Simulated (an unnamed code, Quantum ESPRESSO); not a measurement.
# Thickness dependence of 2H-MoS2, part 2 of 8

What does each added layer of 2H-MoS2 bring in screening, and what does it do to the gap?

Quantum ESPRESSO 7.5; plane-wave DFT, PBE, GBRV ultrasoft pseudopotentials; geometry by the unnamed code with PAW datasets.

So far: Starting point; Geometry from the unnamed code, 1 layer.

## Step 3: Ground state, 1 layer: no field

The zero-field run is the reference. tefield and dipfield are on already, so that all runs share k-points and boundary.

Level of this step: plane-wave DFT, PBE, GBRV ultrasoft pseudopotentials (Quantum ESPRESSO 7.5).

n1.f0.in

```
&control
  prefix = 'n1.f0'
  outdir = './out'
  pseudo_dir = './pseudo'
  calculation = 'scf'
  tprnfor = .true.
  tefield = .true.
  dipfield = .true.
/
&system
  ibrav = 0
  nat = 3
  ntyp = 2
  ecutwfc = 40
  ecutrho = 200
  occupations = 'smearing'
  smearing = 'fd'
  degauss = 0.004
  edir = 3
  emaxpos = 0.97
  eopreg = 0.04
  eamp = 0.0
  nbnd = 17
/
&electrons
  conv_thr = 1e-09
  mixing_beta = 0.4
  electron_maxstep = 120
  mixing_mode = 'plain'
/
ATOMIC_SPECIES
  S   32.0600  s_pbe_v1.4.uspp.F.UPF
  Mo  95.9500  mo_pbe_v1.uspp.F.UPF
CELL_PARAMETERS angstrom
  3.18485646550627 -0.00000000000000 0.00000000000000
  -1.59242823275313 2.75816660653554 -0.00000000000000
  0.00000000000000 0.00000000000000 20.26259773800000
ATOMIC_POSITIONS crystal
  S   0.333333333333 0.666666666667 0.422864056167
  Mo  -0.000000000000 -0.000000000000 0.499999997446
  S   0.333333333333 0.666666666667 0.577135946387
K_POINTS automatic
  12 12 1 0 0 0
```

The run is started by

```console
> OMP_NUM_THREADS=1 mpirun -n 4 pw.x -nk 4 -in n1.f0.in > n1.f0.out
```

The log of the run:

```text
Program PWSCF v.7.5 starts
[citation notice left out]

     Parallel version (MPI & OpenMP), running on       4 processor cores
     Number of MPI processes:                 4
     Threads/MPI process:                     1

     MPI processes distributed on     1 nodes
[...]
Current dimensions of program PWSCF are:
     Max number of different atomic species (ntypx) = 10
     Max number of k-points (npk) =  40000
     Max angular momentum in pseudopotentials (lmaxx) =  4
     Presently no symmetry can be used with electric field

     K-points division:     npool     =       4
     Subspace diagonalization in iterative solution of the eigenvalue problem:
     a serial algorithm will be used

     G-vector sticks info
     --------------------
     sticks:   dense  smooth     PW     G-vecs:    dense   smooth      PW
     Sum         499     397    139                57491    40883    8063

     Using Slab Decomposition

     bravais-lattice index     =            0
     lattice parameter (alat)  =       6.0185  a.u.
     unit-cell volume          =    1201.1634 (a.u.)^3
     number of atoms/cell      =            3
     number of atomic types    =            2
     number of electrons       =        26.00
     number of Kohn-Sham states=           17
     kinetic-energy cutoff     =      40.0000  Ry
     charge density cutoff     =     200.0000  Ry
     scf convergence threshold =      1.0E-09
     mixing beta               =       0.4000
     number of iterations used =            8  plain     mixing
     Exchange-correlation= SLA  PW   PBE  PBE
                           (   1   4   3   4   0   0   0)

     celldm(1)=   6.018506  celldm(2)=   0.000000  celldm(3)=   0.000000
     celldm(4)=   0.000000  celldm(5)=   0.000000  celldm(6)=   0.000000

     crystal axes: (cart. coord. in units of alat)
               a(1) = (   1.000000  -0.000000   0.000000 )
               a(2) = (  -0.500000   0.866025  -0.000000 )
               a(3) = (   0.000000   0.000000   6.362170 )

     reciprocal axes: (cart. coord. in units 2 pi/alat)
               b(1) = (  1.000000  0.577350 -0.000000 )
               b(2) = (  0.000000  1.154701 -0.000000 )
               b(3) = (  0.000000  0.000000  0.157179 )

     PseudoPot. # 1 for S  read from file:
     ./pseudo/s_pbe_v1.4.uspp.F.UPF
     Pseudo is Ultrasoft + core correction, Zval =  6.0
     Generated by new atomic code, or converted to UPF format
     Using radial grid of  907 points,  6 beta functions with:
                l(1) =   0
                l(2) =   0
                l(3) =   1
                l(4) =   1
                l(5) =   2
                l(6) =   2
     Q(r) pseudized with  8 coefficients,  rinner =    1.300   1.300   1.300
                                                       1.300   1.300

     PseudoPot. # 2 for Mo read from file:
     ./pseudo/mo_pbe_v1.uspp.F.UPF
     Pseudo is Ultrasoft + core correction, Zval = 14.0
     Generated by new atomic code, or converted to UPF format
     Using radial grid of  889 points,  6 beta functions with:
                l(1) =   0
                l(2) =   0
                l(3) =   1
                l(4) =   1
                l(5) =   2
                l(6) =   2
     Q(r) pseudized with  6 coefficients,  rinner =    1.000   1.000   1.000
                                                       1.000   1.000

     atomic species   valence    mass     pseudopotential
     S                 6.00    32.06000     S ( 1.00)
     Mo               14.00    95.95000     Mo( 1.00)

     No symmetry found

   Cartesian axes

     site n.     atom                  positions (alat units)
         1        S      tau(   1) = (  -0.0000000   0.5773503   2.6903329  )
         2        Mo     tau(   2) = (   0.0000000   0.0000000   3.1810849  )
         3        S      tau(   3) = (  -0.0000000   0.5773503   3.6718369  )

     number of k points=    74  Fermi-Dirac smearing, width (Ry)=  0.0040
                       cart. coord. in units 2pi/alat
        k(    1) = (   0.0000000   0.0000000   0.0000000), wk =   0.0138889
        k(    2) = (   0.0000000   0.0962250   0.0000000), wk =   0.0277778
        k(    3) = (   0.0000000   0.1924501   0.0000000), wk =   0.0277778
        k(    4) = (   0.0000000   0.2886751   0.0000000), wk =   0.0277778
        k(    5) = (   0.0000000   0.3849002   0.0000000), wk =   0.0277778
        k(    6) = (   0.0000000   0.4811252   0.0000000), wk =   0.0277778
        k(    7) = (   0.0000000  -0.5773503   0.0000000), wk =   0.0138889
        k(    8) = (   0.0833333   0.0481125   0.0000000), wk =   0.0277778
        k(    9) = (   0.0833333   0.1443376   0.0000000), wk =   0.0277778
        k(   10) = (   0.0833333   0.2405626   0.0000000), wk =   0.0277778
[...]
k(   74) = (  -0.5000000  -0.8660254   0.0000000), wk =   0.0138889

     Dense  grid:    57491 G-vectors     FFT dimensions: (  27,  27, 180)

     Smooth grid:    40883 G-vectors     FFT dimensions: (  25,  25, 160)

     Initial potential from superposition of free atoms

     starting charge      25.9989, renormalised to      26.0000

     negative rho (up, down):  2.854E-03 0.000E+00

     Adding external electric field

     Computed dipole along edir(3) :
        Dipole                0.0000 Ry au,          0.0000 Debye
        Dipole field          0.0000 Ry au,

        Potential amp.       -0.0000 Ry
        Total length         36.7591 bohr

     Starting wfcs are   21 randomized atomic wfcs

     Self-consistent Calculation

     iteration #  1     ecut=    40.00 Ry     beta= 0.40
     Davidson diagonalization with overlap
     ethr =  1.00E-02,  avg # of iterations =  2.1

     Threshold (ethr) on eigenvalues was too large:
     Diagonalizing with lowered threshold

     Davidson diagonalization with overlap
     ethr =  3.01E-04,  avg # of iterations =  3.1

     negative rho (up, down):  2.894E-03 0.000E+00

     Adding external electric field

     Computed dipole along edir(3) :
        Dipole                0.0000 Ry au,          0.0001 Debye
        Dipole field          0.0000 Ry au,

        Potential amp.       -0.0000 Ry
        Total length         36.7591 bohr

     total energy              =    -187.71505923 Ry
     estimated scf accuracy    <       0.10624227 Ry

     iteration #  2     ecut=    40.00 Ry     beta= 0.40
[...]
negative rho (up, down):  2.881E-03 0.000E+00

[...]
Dipole               -0.0001 Ry au,         -0.0002 Debye
[...]
total energy              =    -187.72080527 Ry
     estimated scf accuracy    <       0.04516673 Ry

     iteration #  3     ecut=    40.00 Ry     beta= 0.40
[...]
negative rho (up, down):  2.904E-03 0.000E+00

[...]
Dipole                0.0001 Ry au,          0.0001 Debye
[...]
total energy              =    -187.72911554 Ry
     estimated scf accuracy    <       0.02235732 Ry

     iteration #  4     ecut=    40.00 Ry     beta= 0.40
[...]
negative rho (up, down):  2.901E-03 0.000E+00

[...]
Dipole               -0.0005 Ry au,         -0.0013 Debye
[...]
total energy              =    -187.73161328 Ry
     estimated scf accuracy    <       0.00107922 Ry

     iteration #  5     ecut=    40.00 Ry     beta= 0.40
[...]
negative rho (up, down):  2.891E-03 0.000E+00

[...]
Dipole                0.0024 Ry au,          0.0060 Debye
[...]
total energy              =    -187.73173270 Ry
     estimated scf accuracy    <       0.00014087 Ry

     iteration #  6     ecut=    40.00 Ry     beta= 0.40
[...]
negative rho (up, down):  2.888E-03 0.000E+00

[...]
Dipole               -0.0010 Ry au,         -0.0026 Debye
[...]
total energy              =    -187.73176347 Ry
     estimated scf accuracy    <       0.00003775 Ry

     iteration #  7     ecut=    40.00 Ry     beta= 0.40
[...]
negative rho (up, down):  2.885E-03 0.000E+00

[...]
Dipole               -0.0000 Ry au,         -0.0001 Debye
[...]
total energy              =    -187.73176705 Ry
     estimated scf accuracy    <       0.00002068 Ry

     iteration #  8     ecut=    40.00 Ry     beta= 0.40
[...]
negative rho (up, down):  2.883E-03 0.000E+00

[...]
Dipole                0.0001 Ry au,          0.0003 Debye
[...]
total energy              =    -187.73176876 Ry
     estimated scf accuracy    <       0.00000105 Ry

     iteration #  9     ecut=    40.00 Ry     beta= 0.40
[...]
negative rho (up, down):  2.882E-03 0.000E+00

[...]
Dipole                0.0000 Ry au,          0.0000 Debye
[...]
total energy              =    -187.73176958 Ry
     estimated scf accuracy    <       0.00000080 Ry

     iteration # 10     ecut=    40.00 Ry     beta= 0.40
[...]
negative rho (up, down):  2.882E-03 0.000E+00

[...]
Dipole                0.0000 Ry au,          0.0000 Debye
[...]
total energy              =    -187.73176967 Ry
     estimated scf accuracy    <       0.00000003 Ry

     iteration # 11     ecut=    40.00 Ry     beta= 0.40
[...]
negative rho (up, down):  2.882E-03 0.000E+00

[...]
Dipole                0.0000 Ry au,          0.0000 Debye
[...]
total energy              =    -187.73176967 Ry
     estimated scf accuracy    <          9.9E-09 Ry

     iteration # 12     ecut=    40.00 Ry     beta= 0.40
[...]
negative rho (up, down):  2.882E-03 0.000E+00

[...]
Dipole                0.0000 Ry au,          0.0001 Debye
[...]
End of self-consistent calculation

          k = 0.0000 0.0000 0.0000 (  5033 PWs)   bands (ev):

   -61.9451 -36.0741 -35.8714 -35.8714 -15.1195 -13.8180  -6.6377  -3.6500
    -3.6500  -2.8129  -2.5488  -2.5488  -1.0451   1.7071   1.7071   1.9547
     1.9547

          k = 0.0000 0.0962 0.0000 (  5083 PWs)   bands (ev):

   -61.9426 -36.0692 -35.8966 -35.8771 -15.0176 -13.7760  -6.5212  -3.8776
    -3.5436  -3.3034  -2.7110  -2.2148  -1.0972   1.5742   1.6789   1.8396
     1.8857

          k = 0.0000 0.1925 0.0000 (  5097 PWs)   bands (ev):

   -61.9359 -36.0557 -35.9651 -35.8928 -14.7280 -13.6569  -6.2281  -4.4004
    -3.9471  -3.2471  -3.0934  -2.1236  -1.3312   1.2499   1.5211   1.5715
     2.2955

          k = 0.0000 0.2887 0.0000 (  5112 PWs)   bands (ev):

   -61.9267 -36.0574 -36.0372 -35.9141 -14.2996 -13.4821  -6.0171  -4.8462
    -4.6005  -3.5223  -2.8310  -2.3653  -1.7599   1.1238   1.3044   1.8452
     2.7199

          k = 0.0000 0.3849 0.0000 (  5138 PWs)   bands (ev):

   -61.9174 -36.1485 -36.0187 -35.9353 -13.8198 -13.2900  -6.2610  -5.2039
    -4.9338  -3.8834  -2.6612  -2.4140  -2.0067   1.1599   1.2872   2.3333
     3.0291

          k = 0.0000 0.4811 0.0000 (  5144 PWs)   bands (ev):

   -61.9107 -36.2143 -36.0050 -35.9508 -13.4214 -13.1358  -6.6335  -5.6448
    -5.0234  -4.1179  -2.8492  -2.1240  -1.8383   1.1577   1.5508   2.6936
     3.1982

[...]
the Fermi energy is    -0.1929 ev

!    total energy              =    -187.73176968 Ry
     estimated scf accuracy    <          3.4E-10 Ry
     smearing contrib. (-TS)   =      -0.00000000 Ry
     internal energy E=F+TS    =    -187.73176967 Ry

     The total energy is F=E-TS. E is the sum of the following terms:
     one-electron contribution =   -1136.78765132 Ry
     hartree contribution      =     568.71143829 Ry
     xc contribution           =     -36.26783197 Ry
     ewald contribution        =     416.61227532 Ry
     electric field correction =       0.00000000 Ry

     convergence has been achieved in  12 iterations

     negative rho (up, down):  2.882E-03 0.000E+00

     Forces acting on atoms (cartesian axes, Ry/au):

     atom    1 type  1   force =    -0.00000001   -0.00000002    0.00091295
     atom    2 type  2   force =     0.00000003    0.00000003    0.00000285
     atom    3 type  1   force =    -0.00000002   -0.00000002   -0.00091579

     Total force =     0.001293     Total SCF correction =     0.000079

[...]
=------------------------------------------------------------------------------=
   JOB DONE.
=------------------------------------------------------------------------------=
```

Numbers from this step:

| Property | Result |
| --- | --- |
| free energy | -2554.2208 eV |
| Fermi energy | -0.1929 eV |
| dipole along the normal | 2.08e-5 e·Å |
| valence top, on the run's zero | -1.045 eV |
| conduction bottom, on the run's zero | 0.6125 eV |
| gap by band count | 1.658 eV |

The run needed 12 iterations to bring the estimated error under 1e-09 Ry; the largest force on any atom, held or free, is 0.02 eV/Å.

## Step 4: Electrostatic potential, 1 layer

plot_num = 11 writes the bare and Hartree potential. It leaves out exchange and correlation, which fade slowly, so it flattens close to the surface.

n1.f0.pot.in

```
&inputpp
  prefix = 'n1.f0'
  outdir = './out'
  filplot = 'n1.f0.pot.dat'
  plot_num = 11
/
```

The run is started by

```console
> OMP_NUM_THREADS=1 mpirun -n 4 pp.x -in n1.f0.pot.in > n1.f0.pot.out
```

The log of the run:

```text
[banner, memory and clock lines left out]
Program POST-PROC v.7.5 starts

          URL

     ./out/n1.f0.save/

     IMPORTANT: XC functional enforced from input :
     Exchange-correlation= PBE
                           (   1   4   3   4   0   0   0)
     Any further DFT definition will be discarded
     Please, verify this is what you really want

     negative rho (up, down):  2.882E-03 0.000E+00

     Adding external electric field

     Computed dipole along edir(3) :
        Dipole                0.0000 Ry au,          0.0001 Debye
        Dipole field          0.0000 Ry au,

        Potential amp.       -0.0000 Ry
        Total length         36.7591 bohr

     Calling punch_plot, plot_num =  11

     Adding external electric field

     Computed dipole along edir(3) :
        Dipole                0.0000 Ry au,          0.0001 Debye
        Dipole field          0.0000 Ry au,

        Potential amp.       -0.0000 Ry
        Total length         36.7591 bohr

     Writing data to file  n1.f0.pot.dat
     Message from routine chdens:
     namelist plot not found or invalid, exiting
```

This step gave:

| Item | Value |
| --- | --- |
| slope of the potential above | 2.75e-5 eV/Å |
| upper vacuum line continued to the top atoms, over the valence top | 5.941 eV |
| slope of the potential below | -2.65e-5 eV/Å |
| lower vacuum line continued to the bottom atoms, over the valence top | 5.942 eV |
| vacuum level at the upper face over the valence top of the mesh | 5.941 eV |
| vacuum level at the lower face over the valence top of the mesh | 5.942 eV |

Electrostatic potential energy of an electron, with the sawtooth; zero at the highest filled level of the SCF mesh. The potential energy, planar mean by z:

```
z (Å)  potential energy, planar mean (eV)
    0                                5.94
    1                                5.94
    2                                5.94
    3                                5.94
    4                                5.94
    5                                5.94
    6                                5.92
    7                                5.57
    8                               -2.35
    9                               -8.38
   10                               -25.6
   11                               -5.75
   12                               -8.98
   13                                5.10
   14                                5.90
   15                                5.94
   16                                5.94
   17                                5.94
   18                                5.94
   19                                5.94
   20                                5.94
```

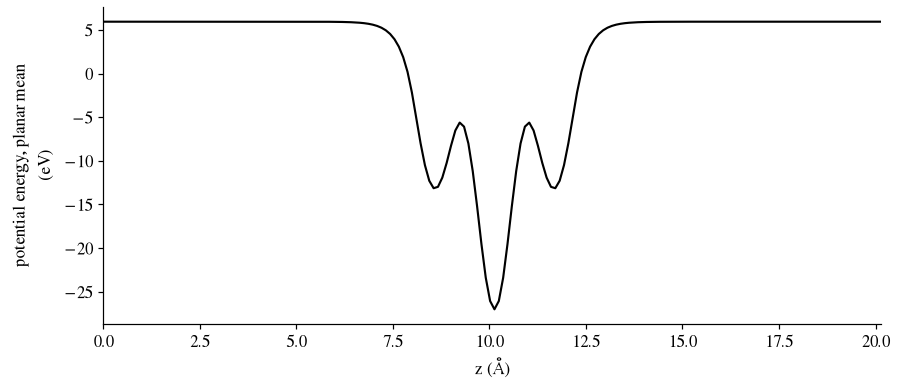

Potential energy, planar mean, plotted against z.

## Step 5: SCF with pw.x, 1 layer: field 0.1 V/Å

eamp is the field in Hartree atomic units (1 a.u. = 51.42 V/Å). With dipfield on, it is the field in the vacuum beside an isolated sheet. The run starts from the density of the one before.

n1.f1.in is the input of step 3 with these lines changed:

```diff
@@ -1,3 +1,3 @@
 &control
-  prefix = 'n1.f0'
+  prefix = 'n1.f1'
   outdir = './out'
@@ -21,3 +21,3 @@
   eopreg = 0.04
-  eamp = 0.0
+  eamp = 0.00194469
   nbnd = 17
@@ -29,2 +29,3 @@
   mixing_mode = 'plain'
+  startingpot = 'file'
 /
```

The run is started by

```console
> cp -r out/n1.f0.save out/n1.f1.save
> OMP_NUM_THREADS=1 mpirun -n 4 pw.x -nk 4 -in n1.f1.in > n1.f1.out
```

The log of the run:

```text
[banner, memory and clock lines left out]
Program PWSCF v.7.5 starts
[...]
number of electrons       =        26.00
     number of Kohn-Sham states=           17
     kinetic-energy cutoff     =      40.0000  Ry
     charge density cutoff     =     200.0000  Ry
[...]
number of k points=    74  Fermi-Dirac smearing, width (Ry)=  0.0040
[...]
Dense  grid:    57491 G-vectors     FFT dimensions: (  27,  27, 180)
[...]
The initial density is read from file :
[...]
negative rho (up, down):  2.882E-03 0.000E+00
[...]
Starting wfcs are   21 randomized atomic wfcs
[...]
negative rho (up, down):  2.881E-03 0.000E+00
[...]
estimated scf accuracy    <       0.00795118 Ry
[...]
negative rho (up, down):  2.882E-03 0.000E+00
[...]
estimated scf accuracy    <       0.08884076 Ry
[...]
negative rho (up, down):  2.881E-03 0.000E+00
[...]
estimated scf accuracy    <       0.00007054 Ry
[...]
negative rho (up, down):  2.881E-03 0.000E+00
[...]
estimated scf accuracy    <       0.00002154 Ry
[...]
negative rho (up, down):  2.881E-03 0.000E+00
[...]
estimated scf accuracy    <       0.00000624 Ry
[...]
negative rho (up, down):  2.881E-03 0.000E+00
[...]
estimated scf accuracy    <       0.00000008 Ry
[...]
negative rho (up, down):  2.881E-03 0.000E+00
[...]
estimated scf accuracy    <       0.00000011 Ry
[...]
negative rho (up, down):  2.881E-03 0.000E+00
[...]
estimated scf accuracy    <          9.1E-09 Ry
[...]
negative rho (up, down):  2.881E-03 0.000E+00
[...]
Computed dipole along edir(3) :
        Dipole                0.0467 Ry au,          0.1187 Debye
        Dipole field          0.0005 Ry au,
        E field amplitude [Ha a.u.]:  1.9447E-03
        Potential amp.        0.1071 Ry
        Total length         36.7591 bohr
[...]
the Fermi energy is    -0.1781 ev
!    total energy              =    -187.73186064 Ry
     estimated scf accuracy    <          9.3E-10 Ry
     smearing contrib. (-TS)   =      -0.00000000 Ry
     internal energy E=F+TS    =    -187.73186064 Ry
[...]
one-electron contribution =   -1136.78699754 Ry
     hartree contribution      =     568.71083544 Ry
     xc contribution           =     -36.26781510 Ry
     ewald contribution        =     416.61227532 Ry
     electric field correction =      -0.00015876 Ry
     convergence has been achieved in   9 iterations
     negative rho (up, down):  2.881E-03 0.000E+00
[...]
Total force =     0.001346     Total SCF correction =     0.000141
[...]
```

Read from the output:

* free energy: -2554.2221 eV
* Fermi energy: -0.1781 eV
* dipole along the normal: 0.02471 e·Å
* valence top, on the run's zero: -1.030 eV
* conduction bottom, on the run's zero: 0.6273 eV

## Step 6: Potential by pp.x, 1 layer

n1.f1.pot.in

```
&inputpp
  prefix = 'n1.f1'
  outdir = './out'
  filplot = 'n1.f1.pot.dat'
  plot_num = 11
/
```

The run is started by

```console
> OMP_NUM_THREADS=1 mpirun -n 4 pp.x -in n1.f1.pot.in > n1.f1.pot.out
```

Numbers from this step:

| Quantity | Value |
| --- | --- |
| slope of the potential above | 0.1000 eV/Å |
| upper vacuum line continued to the top atoms, over the valence top | 5.844 eV |
| slope of the potential below | 0.09997 eV/Å |
| lower vacuum line continued to the bottom atoms, over the valence top | 6.040 eV |

The slope in the vacuum is 0.100 eV/Å for an applied 0.10 V/Å, as it should be.

[end of part 2 of 8]

[Logs are printed without paths, hosts, clocks, repeated set-up lines and the standing remarks that a program may print on its own settings, such as how far it seeks lower states.]

[Hosts, paths, dates, database ids (printed as entryN), source tags and the programs' standing remarks are cut or masked in the printed files.]

[Maps of the electrostatic potential energy from the unnamed code leave out the sawtooth potential of an applied field or a dipole correction, so their vacuum need not be flat; planar profiles and work functions include it.]
